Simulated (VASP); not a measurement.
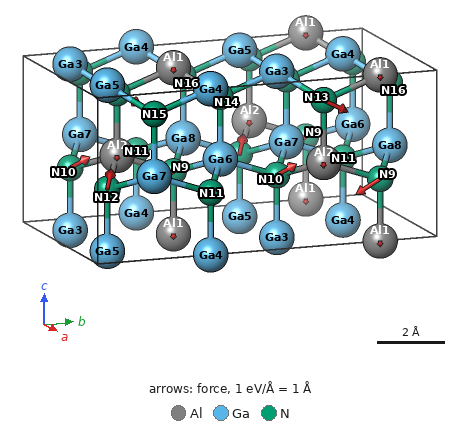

Starting geometry of crystalline AlGa$_{3}$N$_{4}$ (a generated structure, set up in Cmc2_1) with the computed forces as red arrows. The picture is a ball-and-stick view of the conventional cell (2 times the calculation's cell), seen slightly off an axis. Lengths and directions refer to the drawn axes.

The run lets cell and atoms move.

Theory: Kohn-Sham DFT of a periodic cell, PBEsol, VASP PAW PBE potentials, recommended in VASP 6.6.1.

Input file:
```
SYSTEM = AlGa3N4
  ALGO = Normal
  EDIFF = 1E-6
  EDIFFG = -0.01
  ENCUT = 600
  GGA = PS
  IBRION = 2
  ISIF = 3
  ISMEAR = 0
  LASPH = .TRUE.
  LCHARG = .FALSE.
  LREAL = .FALSE.
  LUSENCCL = .FALSE.
  LWAVE = .FALSE.
  NELM = 80
  NSW = 90
  PREC = Accurate
  SIGMA = 0.03
```

Launched with:
```bash
cat potpaw_PBE.64/Al/POTCAR potpaw_PBE.64/Ga_d/POTCAR potpaw_PBE.64/N/POTCAR > POTCAR
mpirun -np 1 vasp_std > vasp.out
```

**Is this structure relaxed? If not, where do the atoms go?**

It isn't relaxed: the largest force vector, on N atoms, is 0.93 eV/Å. The atoms end up moving mostly along the starting forces (cosine between the two patterns 0.97). The largest moves relative to the cell, 0.050 Å, are those of N9 and N13. N13 goes along [0 1 −2]. By element the largest moves are N 0.050 Å, Al 0.012 Å, Ga 0.012 Å. The volume changes by +0.3 %, with a 6.319 → 6.326 Å (+0.1 %), b 10.944 → 10.953 Å (+0.1 %), c 5.132 → 5.139 Å (+0.1 %). Among the contacts that change: Al1–N14 1.934 → 1.894 Å, Al1–N13 1.934 → 1.899 Å, Ga3–N10 1.925 → 1.955 Å, Al1–N9 1.925 → 1.904 Å. Among the angles between lasting bonds that change: Ga3–N13–Ga5 109.6° → 107.1°, N13–Ga5–N16 109.6° → 111.7°, Al1–N16–Ga5 109.6° → 111.7°. The space group stays Cmc2_1 (No. 36). After 10 geometry steps the energy has fallen by 8.4 meV per atom. Largest force component: 0.8 eV/Å at the start, 0.0067 eV/Å at the end. Pressure: 0.82 GPa at the start and −0.09 GPa at the end.

Run time: the PBEsol cell relaxation behind this (16 atoms in its input) needed 68 min of wall time on one NVIDIA H100 GPU, with one MPI rank of AMD EPYC 7R13 (Zen 3). The host and GPU were shared with other jobs.
